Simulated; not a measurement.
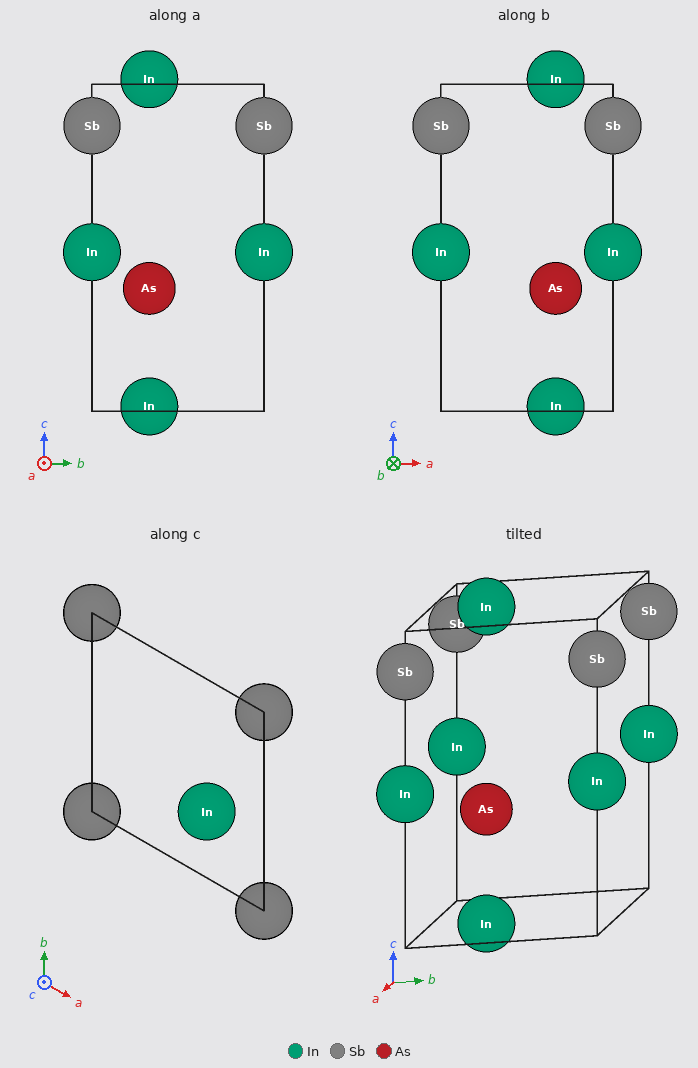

The image is a spheres-only drawing of a crystal, viewed along the a axis, along the b axis, along the c axis and slightly off an axis. The conventional unit cell is drawn as a box.

Lattice parameters: a = 4.524 Å, b = 4.524 Å, c = 7.450 Å, α = 90.00°, β = 90.00°, γ = 120.00°.

Write down what is shown as a table of Wyckoff sites, with free fractional coordinates to two decimals.

Answer. Space group P3m1 (No. 156).
```tsv
atom	site	x	y	z
In	1a	0.00	0.00	0.49
In	1c	0.6667	0.3333	0.02
Sb	1a	0.00	0.00	0.87
As	1c	0.6667	0.3333	0.38
```

The structure comes from a structure type filled with these elements by a generator (whether the compound takes this form wasn't checked). Earlier steps of the study may have refined or changed the cell and positions. A calculation with the program used it as input.

Timing: the PBE single point behind this (8 atoms in its input) took 23 s of wall time on one thread of Arm Neoverse V1, with a peak memory of 0.55 GiB. The host was shared, and the program was a development build.
